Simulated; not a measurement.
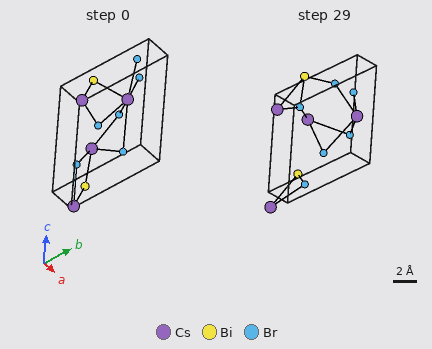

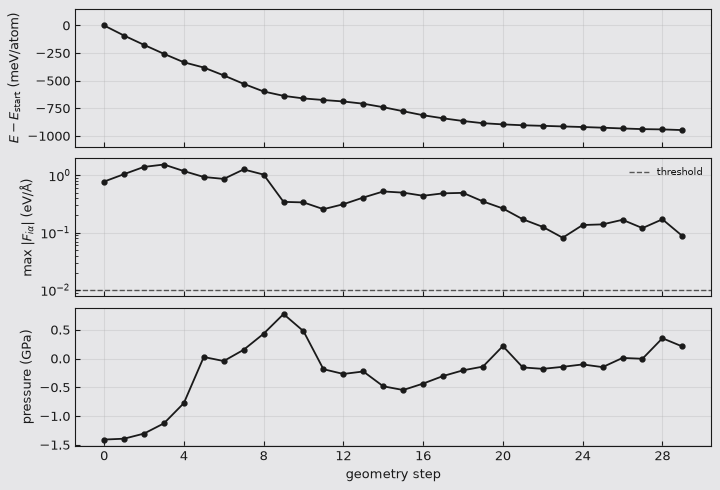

First and last geometry of a relaxation of crystalline Cs3BiBr6 (built on the Pr3NF6-1 type type), with the history of the run. A ball-and-stick model of the cell of the calculation, seen slightly off an axis.

These are results of DFT, PBEsol, plane waves, PAW, not measurements. (plane-wave cutoff 420 eV; k-point mesh 4 × 4 × 2; occupations fermi dirac; smearing width 0.03 eV; no spin polarisation; cell and atoms relaxed; force threshold 0.01 eV/Å; at most 120 steps)

Q: What do the curves and the structures tell?

A: The run was cut off at its time limit before the relaxation converged, so the last structure is only a point on the way. The atom that moves furthest relative to the cell is a Cs atom (3.15 Å along [−1 0 3]). By element the largest moves are Cs 3.15 Å, Br 2.36 Å, Bi 1.10 Å. Cell: a 5.988 → 5.802 Å (−3.1 %), b 8.898 → 8.075 Å (−9.2 %), c 10.637 → 10.316 Å (−3.0 %), α 65.8° → 68.9°, β 75.5° → 66.6°, γ 89.7° → 84.2°. Volume −16.9 %. Near-neighbour distances that change, for instance: Br–Cs 10.005 → 4.200 Å, Br–Cs 7.705 → 4.304 Å, Br–Cs 7.802 → 4.510 Å, Br–Cs 3.834 → 6.958 Å. New near contacts form: Br–Cs (5.21 → 3.57 Å), Br–Cs (5.46 → 3.51 Å), Br–Cs (5.66 → 4.32 Å), Br–Cs (5.79 → 4.23 Å). Near contacts open: Bi–Cs (3.48 → 5.32 Å), Bi–Cs (3.52 → 6.08 Å), Bi–Cs (3.62 → 5.11 Å), Br–Cs (3.70 → 5.33 Å). Bond angles that change, for instance: Br–Cs–Br 136.7° → 59.5°, Br–Cs–Br 103.7° → 168.3°, Br–Cs–Br 162.8° → 100.0°. The space group stays P1 (No. 1). Over 29 geometry steps the energy falls by 947 meV per atom. The largest force component goes from 0.78 to 0.088 eV/Å. The pressure goes from −1.41 to 0.21 GPa. The run took 5.7 min on 4 threads of Intel(R) Xeon(R) Platinum 8259CL CPU @ 2.50GHz (Skylake/Cascade Lake), on a shared host, peak memory 1.3 GiB.
